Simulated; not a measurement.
**What a change does: single-point calculation on PtS$_{2}$**

System: PtS$_{2}$ (Fm-3m, 3 atoms in the cell).
Method of run A: DFT, PBE, plane waves, PAW, no spin polarisation.

The structure was built on a prototype by a generator. The geometry comes from this level: r2SCAN. Text and figures count atoms from 1; the logs count them from 0 in places.

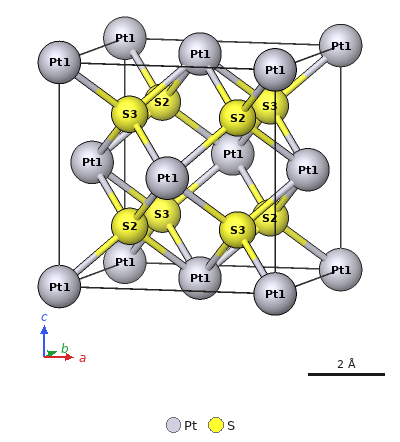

Figure 1. The structure (ball-and-stick view of the cell 4 times as large as that of the calculation, set on its symmetry axes, seen slightly off an axis; atoms are numbered from 1 in the order of the input).

The input, run A:
```yaml
crystal:
  lattice:
    - [0.0, 2.9757935506, 2.9757935506]
    - [2.9757935506, 0.0, 2.9757935506]
    - [2.9757935506, 2.9757935506, 0.0]
  atoms:
    - { symbol: Pt, position: [0.0, 0.0, 0.0] }
    - { symbol: S, position: [0.25, 0.25, 0.25] }
    - { symbol: S, position: [0.75, 0.75, 0.75] }
kpoints:
  mp_grid: { grid: [6, 6, 6] }
hamiltonian:
  xc: pbe
scf:
  occupations: { method: fermi_dirac, width: 0.02 }
  n_extra_bands: 4
output:
  forces: true
  stress: true
  eigenvalues: true
```

Launched with:
```bash
dft run input.yaml --threads 4 --pin off --max-ram 3686MiB --backend cpu --events-out ev --progress --plain --runs-dir out
```

Hardware: 4 threads of Arm Neoverse N1, 60 GiB of memory available, shared host.

Output, shortened to warnings, some set-up lines, iterations and results (run A):
```
Basis set: ecut = 420 eV, 965 PW (Γ), exchange–correlation on 60×60×60 points (8 copies of the dense FFT grid, shifted against one another)
Symmetry: 48 space group operations
k-points: 16 of 216
Initial density: superposition of atomic densities (neutral atoms: chi_scale 0, normalization atom), corrected by the library's trained network
[...]
SCF iter   1: F=—  HF=-14326.384517 eV  |F-HF|=—  |Δ(HF+E_count)|=         —  Δρ=7.75e-3  dr2=2.01e-2  ethr=1.77e-3  ⟨swp⟩=5.9  Hψ=1519  notcnv=0
SCF iter   2: F=—  HF=-14326.382486 eV  |F-HF|=—  |Δ(HF+E_count)|=   2.03e-3  Δρ=2.46e-3  dr2=3.03e-3  ethr=6.70e-5  ⟨swp⟩=2.1  Hψ=648  notcnv=0
SCF iter   3: F=—  HF=-14326.381799 eV  |F-HF|=—  |Δ(HF+E_count)|=   6.87e-4  Δρ=5.28e-4  dr2=1.60e-4  ethr=1.01e-5  ⟨swp⟩=2.0  Hψ=591  notcnv=0
SCF iter   4: F=—  HF=-14326.381767 eV  |F-HF|=—  |Δ(HF+E_count)|=   3.28e-5  Δρ=6.81e-5  dr2=2.67e-6  ethr=5.34e-7  ⟨swp⟩=2.6  Hψ=480  notcnv=0
SCF iter   5: F=—  HF=-14326.381762 eV  |F-HF|=—  |Δ(HF+E_count)|=   4.47e-6  Δρ=5.07e-6  dr2=1.37e-8  ethr=8.88e-9  ⟨swp⟩=2.2  Hψ=478  notcnv=0
SCF iter   6: F=-14326.381762 eV  HF=-14326.381762 eV  |F-HF|=3.64e-11  |Δ(HF+E_count)|=   1.63e-8  Δρ=6.34e-7  dr2=7.80e-11  ethr=4.57e-11  ⟨swp⟩=2.0  Hψ=1097  notcnv=0
SCF 1 converged in 6 iterations: F = -14326.381762 eV  dr2 = 7.80e-11
SCF converged after 6 iterations
Free energy (F): -14326.381762 eV
Harris-Foulkes:  -14326.381762 eV  (|F-HF|=3.64e-11)
Internal energy: -14326.379515 eV  (E = F + TS)
E sigma→0 (E₀):  -14326.380639 eV
Entropy (-TS):   -0.002247 eV (-0.749 meV/atom)
Fermi energy:    12.521708 eV
--- Per-component energies (eV) ---
  E_band       = -282.937015
  E_kinetic    = 845.814990
  E_local      = -2610.294312  (includes V_loc(G=0)·N_el)
  E_nonlocal   = 258.717687
  E_hartree    = 997.753456
  E_xc         = -454.080851
  E_vxc        = -475.260635  (∫ρ·V_xc dr)
  E_paw        = -10653.884126  (= ΣΔE_a)
  E_vpaw       = -297.421799  (= ΣTr[D̂ρ^β])
  E_aug_tail   = 0.000207  (compensation charges beyond the density's cutoff)
  E_ewald      = -2710.406567
  E_smearing   = -0.002247  (= −TS)
  E_closure    = 0.000000  (closes the sum)
  Σ components = -14326.381762   (vs F -14326.381762, Δ=0.00e0)
--- Forces (eV/Å), atoms counted from 1 ---
  atom   1  Pt    -0.00000000     0.00000000    -0.00000000
  atom   2  S     -0.00000000    -0.00000000    -0.00000000
  atom   3  S     -0.00000000    -0.00000000    -0.00000000
  max |Σ_I F_I| component: 3.89e-16 eV/Å
--- Stress (GPa, compression-positive) ---
        1.322157      -0.000000      -0.000000
       -0.000000       1.322157       0.000000
        0.000000      -0.000000       1.322157
  P = ⅓ Tr σ = 1.3222 GPa (13.222 kbar)
```

The input of run B differs as follows (lines with − go, lines with + come):
```diff
-  occupations: { method: fermi_dirac, width: 0.02 }
+  occupations: { method: fermi_dirac, width: 0.5 }
```

What does this change do to the results?

The energy of run B (smearing taken to zero) is 20.4 meV per atom lower, which measures how much it depends on this numerical setting. The pressure goes from 1.32 to 3.57 GPa. The free energy holds the term −TS of the smearing, so it falls as the width grows. The number of SCF iterations is the same.

Output, shortened to warnings, some set-up lines, iterations and results (run B):
```
Basis set: ecut = 420 eV, 965 PW (Γ), exchange–correlation on 60×60×60 points (8 copies of the dense FFT grid, shifted against one another)
Symmetry: 48 space group operations
k-points: 16 of 216
Initial density: superposition of atomic densities (neutral atoms: chi_scale 0, normalization atom), corrected by the library's trained network
[...]
SCF iter   1: F=—  HF=-14327.212947 eV  |F-HF|=—  |Δ(HF+E_count)|=         —  Δρ=5.18e-3  dr2=5.23e-3  ethr=1.77e-3  ⟨swp⟩=4.9  Hψ=1393  notcnv=0
SCF iter   2: F=—  HF=-14327.213057 eV  |F-HF|=—  |Δ(HF+E_count)|=   1.10e-4  Δρ=6.26e-4  dr2=3.08e-4  ethr=1.74e-5  ⟨swp⟩=2.6  Hψ=689  notcnv=0
SCF iter   3: F=—  HF=-14327.213032 eV  |F-HF|=—  |Δ(HF+E_count)|=   2.53e-5  Δρ=2.23e-4  dr2=2.36e-5  ethr=1.03e-6  ⟨swp⟩=2.5  Hψ=569  notcnv=0
SCF iter   4: F=—  HF=-14327.213020 eV  |F-HF|=—  |Δ(HF+E_count)|=   1.16e-5  Δρ=6.44e-5  dr2=1.78e-6  ethr=7.88e-8  ⟨swp⟩=2.1  Hψ=548  notcnv=0
SCF iter   5: F=-14327.213020 eV  HF=-14327.213020 eV  |F-HF|=1.07e-8  |Δ(HF+E_count)|=   3.72e-7  Δρ=9.32e-6  dr2=3.62e-8  ethr=5.94e-9  ⟨swp⟩=3.0  Hψ=624  notcnv=0
SCF iter   6: F=-14327.213020 eV  HF=-14327.213020 eV  |F-HF|=2.55e-11  |Δ(HF+E_count)|=   6.84e-9  Δρ=9.95e-7  dr2=4.45e-10  ethr=1.21e-10  ⟨swp⟩=2.1  Hψ=1105  notcnv=0
SCF 1 converged in 6 iterations: F = -14327.213020 eV  dr2 = 4.45e-10
SCF converged after 6 iterations
Free energy (F): -14327.213020 eV
Harris-Foulkes:  -14327.213020 eV  (|F-HF|=2.55e-11)
Internal energy: -14325.670873 eV  (E = F + TS)
E sigma→0 (E₀):  -14326.441947 eV
Entropy (-TS):   -1.542146 eV (-514.049 meV/atom)
Fermi energy:    12.181835 eV
--- Per-component energies (eV) ---
  E_band       = -280.935457
  E_kinetic    = 847.368281
  E_local      = -2612.380905  (includes V_loc(G=0)·N_el)
  E_nonlocal   = 258.892498
  E_hartree    = 999.114414
  E_xc         = -454.120398
  E_vxc        = -475.315158  (∫ρ·V_xc dr)
  E_paw        = -10654.138405  (= ΣΔE_a)
  E_vpaw       = -297.728469  (= ΣTr[D̂ρ^β])
  E_aug_tail   = 0.000207  (compensation charges beyond the density's cutoff)
  E_ewald      = -2710.406567
  E_smearing   = -1.542146  (= −TS)
  E_closure    = 0.000000  (closes the sum)
  Σ components = -14327.213020   (vs F -14327.213020, Δ=0.00e0)
--- Forces (eV/Å), atoms counted from 1 ---
  atom   1  Pt    -0.00000000    -0.00000000    -0.00000000
  atom   2  S     -0.00000000    -0.00000000    -0.00000000
  atom   3  S      0.00000000    -0.00000000    -0.00000000
  max |Σ_I F_I| component: 5.78e-17 eV/Å
--- Stress (GPa, compression-positive) ---
        3.566851       0.000000       0.000000
        0.000000       3.566851      -0.000000
        0.000000      -0.000000       3.566851
  P = ⅓ Tr σ = 3.5669 GPa (35.669 kbar)
```

The two runs side by side:

```csv
quantity,run A,run B
outcome,converged,converged
free energy per atom (eV),−4775.4606,−4775.7377
"energy per atom, smearing taken to zero (eV)",−4775.4602,−4775.4806
gap on the mesh (eV),0.00,0.00
pressure (GPa),1.32,3.57
largest force (eV/Å),0.000,0.000
SCF iterations,6,6
irreducible k-points,16,16
plane waves at Γ,965,965
wall time (shared host),0.84 s,0.87 s
```

For both runs: Spin–orbit coupling is left out, which matters for Pt.
